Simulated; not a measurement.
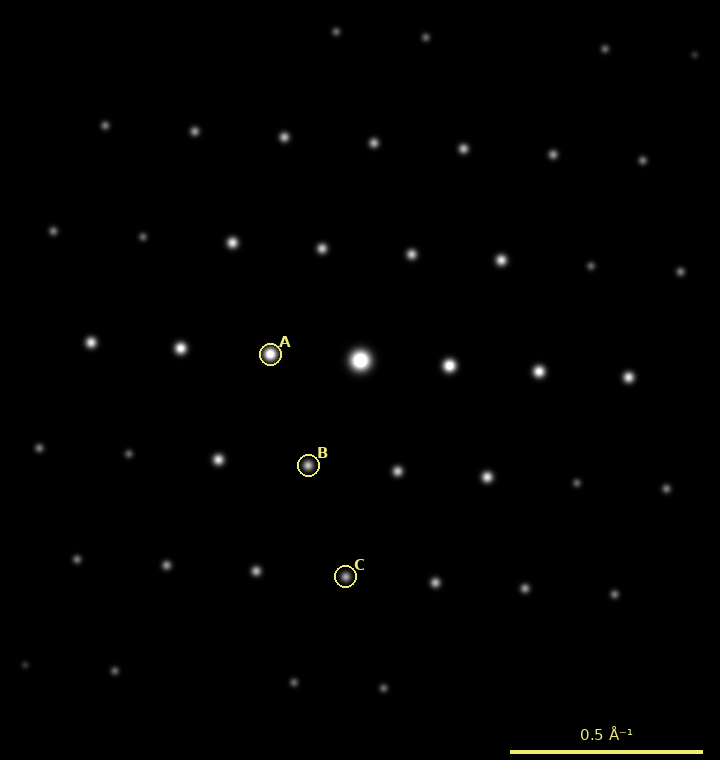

Computed electron diffraction pattern, 80 kV, single scattering only, B = 1 Å². The zone axis points towards the electron source and the pattern is seen from the source side.

ThCl₄, space group I4_1/amd (No. 141), a = 8.553 Å, c = 7.758 Å. Structure: the geometry relaxed at fixed volume with DFT PBE, scalar-relativistic, plane waves, PAW.

Spot A is indexed 0 -2 0 and spot B 1 -1 -2.

Q: Index the other marked spot.

A: C = −A + 2B = 2 0 -4 (d = 1.766 Å).

Q: Find the zone axis.

A: The cross product of A and B is parallel to [201]; every spot obeys hu + kv + lw = 0.

The PBE fixed-volume relaxation behind this (10 atoms in its input) needed 8.3 s on 8 threads of Arm Neoverse V1, with a peak memory of 1.1 GiB. The host was shared with other jobs. The program was a development build.
